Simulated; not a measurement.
## Geometry relaxation, with input and output: CaB2C2 (part 1 of 2)

CaB2C2 (10 atoms in the cell), computed with DFT, PBEsol, plane waves, PAW, no spin polarisation.

The structure was built on a prototype by a generator; it need not be a known phase.

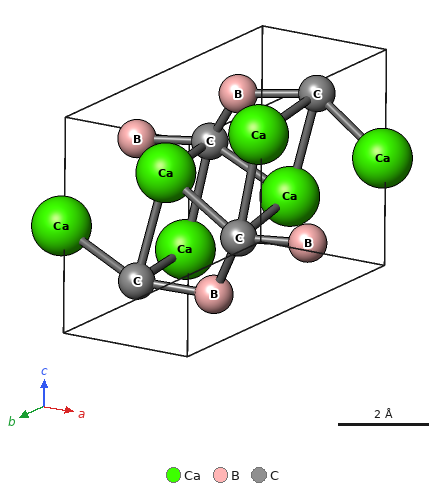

*The structure as given in the input (ball-and-stick view of the cell of the calculation, seen at an oblique angle).*

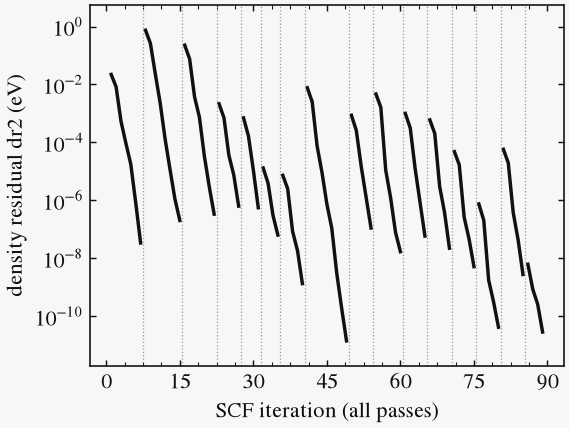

*Convergence of the self-consistent field: density residual dr2 against the SCF iteration. The dotted lines part the SCF passes of the relaxation: geometry steps, rejected trials and re-solves on a re-selected basis.*

The 16 passes take 4 to 9 iterations each, 89 in all.

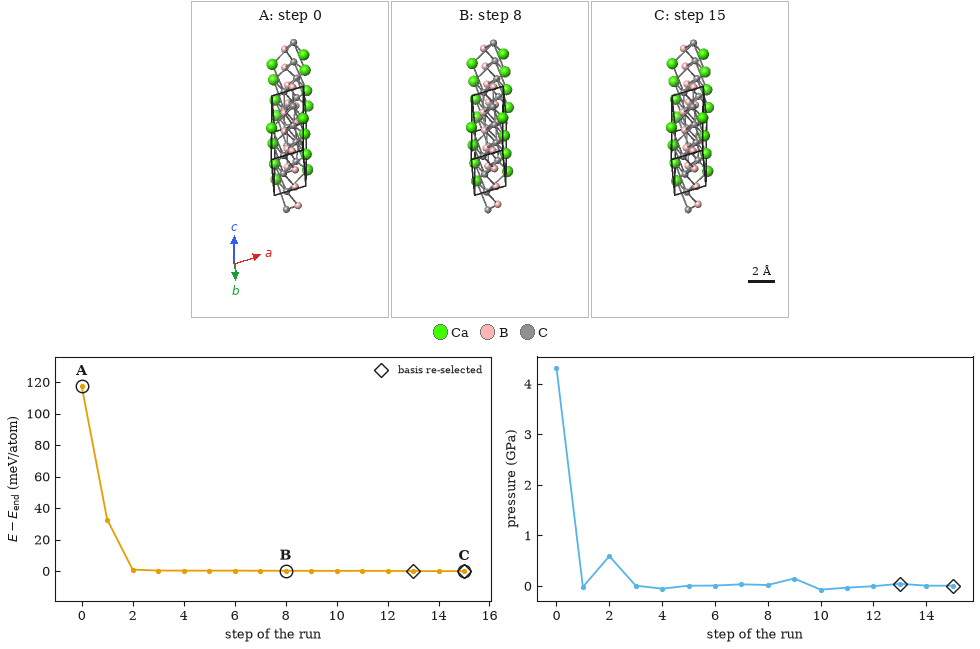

*Frames of the relaxation (ball-and-stick view of the cell of the calculation, repeated 1 × 2 × 2, seen at an oblique angle) above the curves, on which the letters mark them (the first geometry is step 0 here and step 1 in the log).*

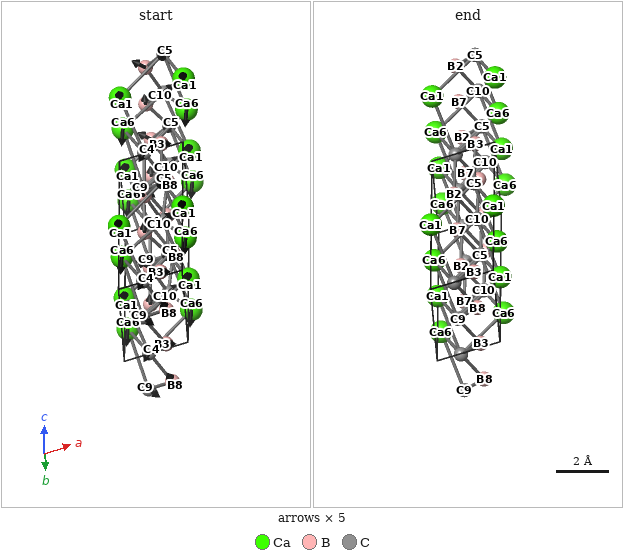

*Before (left) and after (right) the relaxation, at one scale (ball-and-stick view of the cell of the calculation, repeated 1 × 2 × 2, seen at an oblique angle). The black arrows give the displacements (without the part carried along by the change of the cell), magnified 5 times.*

The largest moves relative to the cell, 0.14 Å, are those of B2 and Ca6. By element the largest moves are Ca 0.14 Å, B 0.14 Å, C 0.12 Å. The drawn cell changes as follows: a 2.932 → 2.905 Å (−0.9 %), b 5.768 → 5.829 Å (+1.1 %), c 5.695 → 5.725 Å (+0.5 %), α 90.7° → 89.6°, β 89.5° → 89.9°; the volume changes by +0.6 %. Among the contacts that change: Ca6–C10 2.258 → 2.459 Å, C5–B7 1.546 → 1.715 Å, B3–C4 1.860 → 1.708 Å, Ca1–C5 2.319 → 2.465 Å. Among the angles that change: C9–B8–C10 112.7° → 102.8°, C5–B2–C5 107.1° → 116.4°, C5–B2–C10 125.1° → 116.7°. The space group (tolerance 0.01 Å) goes from P1 (No. 1) to P-1 (No. 2). After 13 geometry steps the energy has fallen by 117 meV per atom. Largest force component: 3.7 eV/Å at the start, 0.00071 eV/Å at the end. Pressure: 4.32 GPa at the start and 0.01 GPa at the end. 1 further SCF at an unchanged geometry re-selected the plane-wave basis for the new cell. The energy change given includes the shifts at the re-selections in mid-walk, which come without any move. A last SCF at the same geometry on a re-selected plane-wave basis shifts the energy by next to nothing (0.0 meV per atom). (Atoms are counted from 1 in the order of the input.)

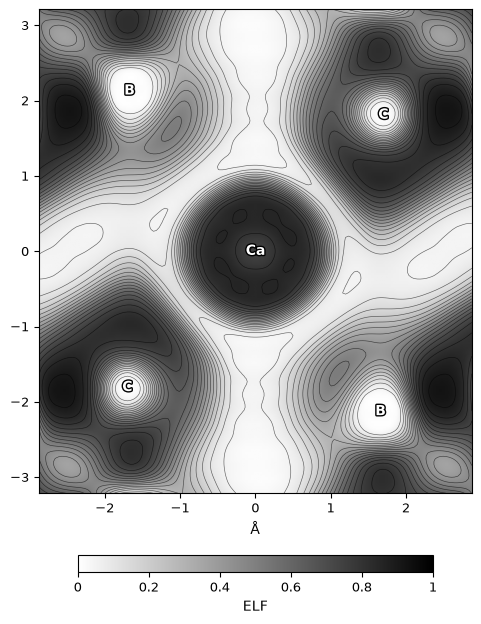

*Electron localisation function on the (010) plane of the conventional cell.*

The section cuts through Ca, B and C sites. The strong features right at Ca lie inside the PAW spheres (semicore, d or f shells) and say nothing about bonding. In a PAW calculation such maps are meaningful between the atoms, not at the nuclei.

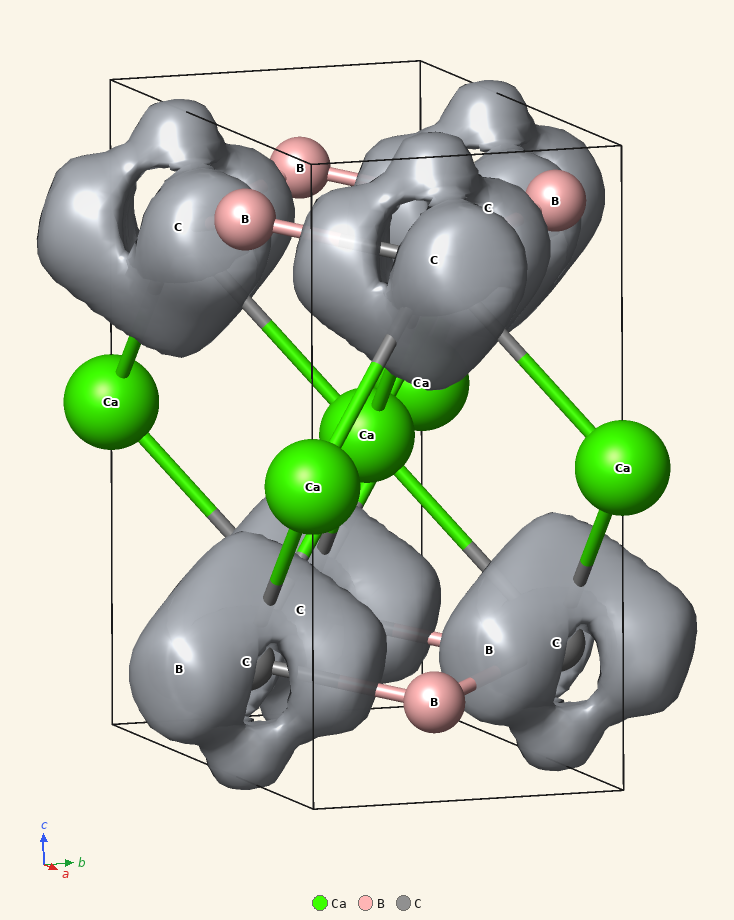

*Isosurface of the electron localisation function at 0.7 (grey), seen slightly off an axis. Only the valence region is drawn (cores and ρ < 0.01 e/Å³ removed). Sticks mark near contacts. The outline is the cell set on symmetry axes.*

Profiles from the grid: B–C (1.71 Å): the ELF peaks at about 0.90 between the atoms (a covalent bond).

The input and output of the run follow.

### The input
```yaml
crystal:
  lattice:
    - [2.9322088861, 0.0166121469, 0.0116320993]
    - [-2.9034358036, 4.9838429344, -0.0362025823]
    - [0.0228949844, -0.0279212796, 5.6945016301]
  atoms:
    - { symbol: Ca, position: [-0.0007347218, 0.0145982255, 0.502753695] }
    - { symbol: B, position: [0.3609348035, 0.3487017936, 0.8730884531] }
    - { symbol: B, position: [0.639690727, 0.1646826337, 0.1336857954] }
    - { symbol: C, position: [0.3557488904, 0.336007165, 0.1993346477] }
    - { symbol: C, position: [0.6645390159, 0.1403385856, 0.8189035022] }
    - { symbol: Ca, position: [0.0005696202, 0.4861181337, 0.5252779989] }
    - { symbol: B, position: [0.3221244029, 0.8378598982, 0.8676211681] }
    - { symbol: B, position: [0.6902089364, 0.671961481, 0.1162360472] }
    - { symbol: C, position: [0.3018128144, 0.8199973386, 0.1974889623] }
    - { symbol: C, position: [0.6181131793, 0.6544189655, 0.809728768] }
kpoints:
  mp_grid: { grid: [8, 8, 4] }
hamiltonian:
  xc: pbesol
scf:
  occupations: { method: fermi_dirac, width: 0.05 }
relax:
  f_tol: 0.01
  cell: {}
  max_steps: 120
output:
  write_density: true
  write_potential: true
  elf: true
  volumetric_format: npy
```

Run as:
```bash
dft run input.yaml --threads 2 --pin off --max-ram 2211MiB --backend cpu --events-out ev --progress --plain --runs-dir out
```

### What the program printed
```
Engine: dft, aarch64-unknown-linux-gnu
Pseudopotentials: kind: paw
Pseudopotential: Ca, paw, valence charge 10, recommended cutoff 420 eV (normal), Ca.paw
Pseudopotential: B, paw, valence charge 3, recommended cutoff 420 eV (normal), B.paw
Pseudopotential: C, paw, valence charge 4, recommended cutoff 420 eV (normal), C.paw
Functional definition: PBEsol
  exchange = pbesol_x
  correlation = pbesol_c
Crystal: 10 atoms, lattice volume = 83.489 Å³
Basis set: ecut = 420 eV, 1643 PW (Γ), exchange–correlation on 40×80×80 points (8 copies of the dense FFT grid, shifted against one another)
Bands: 34, of which v1, the nominal top of the filled ones, is band 24 counted from 1 (23 counted from 0)
Symmetry: 1 space group operations
Space group: P1 (ITA 1), of the structure as read, at distance tolerance 4.4e-5 Å
k-points: 132 of 256 (time reversal used)
Non-local potential: Ca, projectors of the file, l = 0: 3, l = 1: 2, l = 2: 2
Non-local potential: B, projectors of the file, l = 0: 2, l = 1: 2, l = 2: 1
Non-local potential: C, projectors of the file, l = 0: 2, l = 1: 2, l = 2: 1
PAW form: soft (Blöchl's): semilocal exchange-correlation on the pseudo side does not see the compensation charge
PAW frozen core: Ca, regenerated for the run's functional, and the local potential with it (the file was generated under x = pbe(κ = 0.804, μ = 0.2195149727645171), c = pbe(β = 0.06672455060314922))
PAW frozen core: B, regenerated for the run's functional, and the local potential with it (the file was generated under x = pbe(κ = 0.804, μ = 0.2195149727645171), c = pbe(β = 0.06672455060314922))
PAW frozen core: C, regenerated for the run's functional, and the local potential with it (the file was generated under x = pbe(κ = 0.804, μ = 0.2195149727645171), c = pbe(β = 0.06672455060314922))
PAW one-centre angular grid: Ca, 110 points (default); XC on 64 Gauss nodes
PAW one-centre angular grid: B, 110 points (default); XC on 64 Gauss nodes
PAW one-centre angular grid: C, 110 points (default); XC on 64 Gauss nodes
Initial density: superposition of atomic densities (neutral atoms: chi_scale 0, normalization atom), corrected by the library's trained network
Initial wavefunctions: pseudopotential atomic-orbital guess
Functional: x = pbesol(κ = 0.804, μ = 0.12345679012345678), c = pbesol(β = 0.046)
SCF iter   1: F=—  HF=-5183.419824 eV  |F-HF|=—  |Δ(HF+E_count)|=         —  Δρ=5.63e-3  dr2=2.22e-2  ethr=1.77e-3  ⟨swp⟩=9.1  Hψ=24325  notcnv=0  defer=144
preconditioner: auto → Kerker (q_TF=auto, 2.488 Å⁻¹)  [metal: Δε(μ)=0.056 eV  Ē_g=14.938 eV  σ=0.050 eV  W_gap=0.27  n_scr=18 (ndim 8)  ℏωp=27.0 eV  f_vac=0.000  D(μ)=0.40/eV (n_scr^D=0)]
SCF iter   2: F=—  HF=-5183.416264 eV  |F-HF|=—  |Δ(HF+E_count)|=   3.56e-3  Δρ=3.23e-3  dr2=8.25e-3  ethr=4.63e-5  ⟨swp⟩=2.8  Hψ=8899  notcnv=0  defer=558
SCF iter   3: F=—  HF=-5183.414370 eV  |F-HF|=—  |Δ(HF+E_count)|=   1.89e-3  Δρ=6.02e-4  dr2=5.34e-4  ethr=1.72e-5  ⟨swp⟩=2.3  Hψ=7676  notcnv=0  defer=558
SCF iter   4: F=—  HF=-5183.414294 eV  |F-HF|=—  |Δ(HF+E_count)|=   7.58e-5  Δρ=2.19e-4  dr2=9.34e-5  ethr=1.11e-6  ⟨swp⟩=2.9  Hψ=5953  notcnv=0  defer=558
SCF iter   5: F=—  HF=-5183.414273 eV  |F-HF|=—  |Δ(HF+E_count)|=   2.08e-5  Δρ=8.65e-5  dr2=1.76e-5  ethr=1.95e-7  ⟨swp⟩=2.8  Hψ=6360  notcnv=0  defer=558
SCF iter   6: F=—  HF=-5183.414269 eV  |F-HF|=—  |Δ(HF+E_count)|=   3.96e-6  Δρ=2.10e-5  dr2=8.36e-7  ethr=3.66e-8  ⟨swp⟩=2.5  Hψ=5881  notcnv=0  defer=558
SCF iter   7: F=-5183.414269 eV  HF=-5183.414269 eV  |F-HF|=1.32e-8  |Δ(HF+E_count)|=   1.46e-7  Δρ=5.42e-6  dr2=3.39e-8  ethr=2.08e-10  ⟨swp⟩=6.9  Hψ=27054  notcnv=0
SCF 1 converged in 7 iterations: F = -5183.414269 eV  dr2 = 3.39e-8
  greatest PAW one-centre occupation: 0.996 electrons in one spin orbital (limit 2), on the Ca atom at site 5 (counted from 0), in its partial waves of l = 0
relax step   1: F+E_penalty+E_count = -5183.41426916 eV  Δ(F+E_penalty+E_count) = +0.000e0 eV  max|allowed force component| = 3.744e0 eV/Å  Δτ_max = 0.0000 Å  P = +4.322 GPa  Ω = 83.489 Å³  (7 SCF iters, dr2 threshold 1.00e-7 eV, accepted)
Crystal: 10 atoms, lattice volume = 84.557 Å³
Basis set: ecut = 420 eV, 1653 PW (Γ), exchange–correlation on 40×80×80 points (8 copies of the dense FFT grid, shifted against one another)
Initial density: handed on by an earlier stage of this run
Initial wavefunctions: those handed on with the density
iter 1 solved again at ethr=1.55e-3 eV; its pass at ethr=3.10e-3 eV (dr2=7.46e-1 eV) is discarded
SCF iter   1: F=—  HF=-5184.486183 eV  |F-HF|=—  |Δ(HF+E_count)|=         —  Δρ=2.21e-2  dr2=7.45e-1  ethr=1.55e-3  ⟨swp⟩=1.7  Hψ=26845  notcnv=0
preconditioner: auto → Kerker (q_TF=auto, 2.483 Å⁻¹)  [metal: Δε(μ)=0.056 eV  Ē_g=14.948 eV  σ=0.050 eV  W_gap=0.27  n_scr=20 (ndim 8)  ℏωp=26.8 eV  f_vac=0.000  D(μ)=0.58/eV (n_scr^D=2)]
SCF iter   2: F=—  HF=-5184.346042 eV  |F-HF|=—  |Δ(HF+E_count)|=   1.40e-1  Δρ=1.19e-2  dr2=2.61e-1  ethr=1.55e-3  ⟨swp⟩=2.0  Hψ=5749  notcnv=0
SCF iter   3: F=—  HF=-5184.267938 eV  |F-HF|=—  |Δ(HF+E_count)|=   7.81e-2  Δρ=2.64e-3  dr2=2.30e-2  ethr=5.43e-4  ⟨swp⟩=3.0  Hψ=8172  notcnv=0
SCF iter   4: F=—  HF=-5184.261876 eV  |F-HF|=—  |Δ(HF+E_count)|=   6.06e-3  Δρ=1.22e-3  dr2=2.24e-3  ethr=4.79e-5  ⟨swp⟩=2.3  Hψ=6748  notcnv=0  defer=14
SCF iter   5: F=—  HF=-5184.261359 eV  |F-HF|=—  |Δ(HF+E_count)|=   5.17e-4  Δρ=3.11e-4  dr2=1.31e-4  ethr=4.66e-6  ⟨swp⟩=2.3  Hψ=6850  notcnv=0  defer=14
SCF iter   6: F=—  HF=-5184.261337 eV  |F-HF|=—  |Δ(HF+E_count)|=   2.15e-5  Δρ=8.72e-5  dr2=1.17e-5  ethr=2.73e-7  ⟨swp⟩=3.0  Hψ=7595  notcnv=0  defer=14
SCF iter   7: F=—  HF=-5184.261336 eV  |F-HF|=—  |Δ(HF+E_count)|=   1.63e-6  Δρ=2.66e-5  dr2=1.12e-6  ethr=2.44e-8  ⟨swp⟩=2.5  Hψ=6283  notcnv=0  defer=14
SCF iter   8: F=-5184.261335 eV  HF=-5184.261336 eV  |F-HF|=1.49e-7  |Δ(HF+E_count)|=   1.88e-7  Δρ=1.02e-5  dr2=2.02e-7  ethr=2.08e-9  ⟨swp⟩=8.9  Hψ=25469  notcnv=0
SCF 2 converged in 8 iterations: F = -5184.261335 eV  dr2 = 2.02e-7
[... from here on the iterations of each SCF are left out, up to the last one ...]
relax step   2: F+E_penalty+E_count = -5184.26133548 eV  Δ(F+E_penalty+E_count) = -8.471e-1 eV  max|allowed force component| = 1.808e0 eV/Å  Δτ_max = 0.1346 Å  P = -0.019 GPa  Ω = 84.557 Å³  energy of the carried Pulay correction = -2.338e-3 eV  (8 SCF iters, dr2 threshold 1.00e-6 eV, accepted)
Crystal: 10 atoms, lattice volume = 83.769 Å³
Basis set: ecut = 420 eV, 1641 PW (Γ), exchange–correlation on 40×80×80 points (8 copies of the dense FFT grid, shifted against one another)
preconditioner: auto → Kerker (q_TF=auto, 2.486 Å⁻¹)  [metal: Δε(μ)=0.054 eV  Ē_g=14.980 eV  σ=0.050 eV  W_gap=0.26  n_scr=16 (ndim 8)  ℏωp=26.9 eV  f_vac=0.000  D(μ)=0.67/eV (n_scr^D=2)]
SCF 3 converged in 7 iterations: F = -5184.579554 eV  dr2 = 3.34e-7
relax step   3: F+E_penalty+E_count = -5184.57955375 eV  Δ(F+E_penalty+E_count) = -3.182e-1 eV  max|allowed force component| = 9.737e-2 eV/Å  Δτ_max = 0.0814 Å  P = +0.592 GPa  Ω = 83.769 Å³  energy of the carried Pulay correction = -6.162e-4 eV  (7 SCF iters, dr2 threshold 1.00e-6 eV, accepted)
Crystal: 10 atoms, lattice volume = 84.012 Å³
preconditioner: auto → Kerker (q_TF=auto, 2.485 Å⁻¹)  [metal: Δε(μ)=0.059 eV  Ē_g=14.968 eV  σ=0.050 eV  W_gap=0.28  n_scr=16 (ndim 8)  ℏωp=26.9 eV  f_vac=0.000  D(μ)=0.66/eV (n_scr^D=2)]
SCF 4 converged in 5 iterations: F = -5184.585282 eV  dr2 = 6.32e-7
relax step   4: F+E_penalty+E_count = -5184.58528173 eV  Δ(F+E_penalty+E_count) = -5.728e-3 eV  max|allowed force component| = 4.776e-2 eV/Å  Δτ_max = 0.0049 Å  P = +0.007 GPa  Ω = 84.012 Å³  energy of the carried Pulay correction = -1.149e-3 eV  (5 SCF iters, dr2 threshold 1.00e-6 eV, accepted)
Crystal: 10 atoms, lattice volume = 84.016 Å³
Basis set: ecut = 420 eV, 1649 PW (Γ), exchange–correlation on 40×80×80 points (8 copies of the dense FFT grid, shifted against one another)
preconditioner: auto → Kerker (q_TF=auto, 2.485 Å⁻¹)  [metal: Δε(μ)=0.064 eV  Ē_g=14.968 eV  σ=0.050 eV  W_gap=0.31  n_scr=16 (ndim 8)  ℏωp=26.9 eV  f_vac=0.000  D(μ)=0.66/eV (n_scr^D=2)]
SCF 5 converged in 4 iterations: F = -5184.585827 eV  dr2 = 5.57e-7
relax step   5: F+E_penalty+E_count = -5184.58582745 eV  Δ(F+E_penalty+E_count) = -5.457e-4 eV  max|allowed force component| = 1.015e-2 eV/Å  Δτ_max = 0.0029 Å  P = -0.052 GPa  Ω = 84.016 Å³  energy of the carried Pulay correction = -1.156e-3 eV  (4 SCF iters, dr2 threshold 6.82e-7 eV, accepted)
Crystal: 10 atoms, lattice volume = 83.996 Å³
preconditioner: auto → Kerker (q_TF=auto, 2.485 Å⁻¹)  [metal: Δε(μ)=0.071 eV  Ē_g=14.971 eV  σ=0.050 eV  W_gap=0.34  n_scr=16 (ndim 8)  ℏωp=26.9 eV  f_vac=0.000  D(μ)=0.65/eV (n_scr^D=2)]
SCF 6 converged in 4 iterations: F = -5184.585928 eV  dr2 = 6.32e-8
relax step   6: F+E_penalty+E_count = -5184.58592824 eV  Δ(F+E_penalty+E_count) = -1.008e-4 eV  max|allowed force component| = 5.546e-3 eV/Å  Δτ_max = 0.0005 Å  P = +0.007 GPa  Ω = 83.996 Å³  energy of the carried Pulay correction = -1.113e-3 eV  (4 SCF iters, dr2 threshold 1.04e-7 eV, accepted)
Crystal: 10 atoms, lattice volume = 83.994 Å³
preconditioner: auto → Kerker (q_TF=auto, 2.485 Å⁻¹)  [metal: Δε(μ)=0.068 eV  Ē_g=14.971 eV  σ=0.050 eV  W_gap=0.33  n_scr=16 (ndim 8)  ℏωp=26.9 eV  f_vac=0.000  D(μ)=0.65/eV (n_scr^D=2)]
SCF 7 converged in 5 iterations: F = -5184.585959 eV  dr2 = 1.34e-9
relax step   7: F+E_penalty+E_count = -5184.58595928 eV  Δ(F+E_penalty+E_count) = -3.104e-5 eV  max|allowed force component| = 5.187e-3 eV/Å  Δτ_max = 0.0007 Å  P = +0.009 GPa  Ω = 83.994 Å³  energy of the carried Pulay correction = -1.110e-3 eV  (5 SCF iters, dr2 threshold 9.38e-9 eV, accepted)
Crystal: 10 atoms, lattice volume = 83.966 Å³
Basis set: ecut = 420 eV, 1645 PW (Γ), exchange–correlation on 40×80×80 points (8 copies of the dense FFT grid, shifted against one another)
preconditioner: auto → Kerker (q_TF=auto, 2.486 Å⁻¹)  [metal: Δε(μ)=0.043 eV  Ē_g=14.963 eV  σ=0.050 eV  W_gap=0.21  n_scr=16 (ndim 8)  ℏωp=26.9 eV  f_vac=0.000  D(μ)=0.59/eV (n_scr^D=2)]
SCF 8 converged in 9 iterations: F = -5184.586339 eV  dr2 = 1.42e-11
relax step   8: F+E_penalty+E_count = -5184.58633911 eV  Δ(F+E_penalty+E_count) = -3.798e-4 eV  max|allowed force component| = 5.465e-2 eV/Å  Δτ_max = 0.0241 Å  P = +0.034 GPa  Ω = 83.966 Å³  energy of the carried Pulay correction = -1.048e-3 eV  (9 SCF iters, accepted)
Crystal: 10 atoms, lattice volume = 83.982 Å³
preconditioner: auto → Kerker (q_TF=auto, 2.485 Å⁻¹)  [metal: Δε(μ)=0.046 eV  Ē_g=14.970 eV  σ=0.050 eV  W_gap=0.23  n_scr=16 (ndim 8)  ℏωp=26.9 eV  f_vac=0.000  D(μ)=0.58/eV (n_scr^D=2)]
SCF 9 converged in 5 iterations: F = -5184.586536 eV  dr2 = 1.11e-7
relax step   9: F+E_penalty+E_count = -5184.58653624 eV  Δ(F+E_penalty+E_count) = -1.971e-4 eV  max|allowed force component| = 2.663e-2 eV/Å  Δτ_max = 0.0076 Å  P = +0.021 GPa  Ω = 83.982 Å³  energy of the carried Pulay correction = -1.081e-3 eV  (5 SCF iters, dr2 threshold 2.97e-7 eV, accepted)
Crystal: 10 atoms, lattice volume = 83.928 Å³
preconditioner: auto → Kerker (q_TF=auto, 2.486 Å⁻¹)  [metal: Δε(μ)=0.043 eV  Ē_g=14.978 eV  σ=0.050 eV  W_gap=0.21  n_scr=16 (ndim 8)  ℏωp=26.9 eV  f_vac=0.000  D(μ)=0.53/eV (n_scr^D=0)]
SCF 10 converged in 6 iterations: F = -5184.587186 eV  dr2 = 1.69e-8
relax step  10: F+E_penalty+E_count = -5184.58718632 eV  Δ(F+E_penalty+E_count) = -6.501e-4 eV  max|allowed force component| = 2.373e-2 eV/Å  Δτ_max = 0.0196 Å  P = +0.149 GPa  Ω = 83.928 Å³  energy of the carried Pulay correction = -9.649e-4 eV  (6 SCF iters, dr2 threshold 7.35e-8 eV, accepted)
```

The PBEsol relaxation behind this (10 atoms in its input) took 4.1 min on 2 threads of Arm Neoverse V2, with a peak memory of 0.56 GiB. The host was shared with other jobs. The program was a development build.
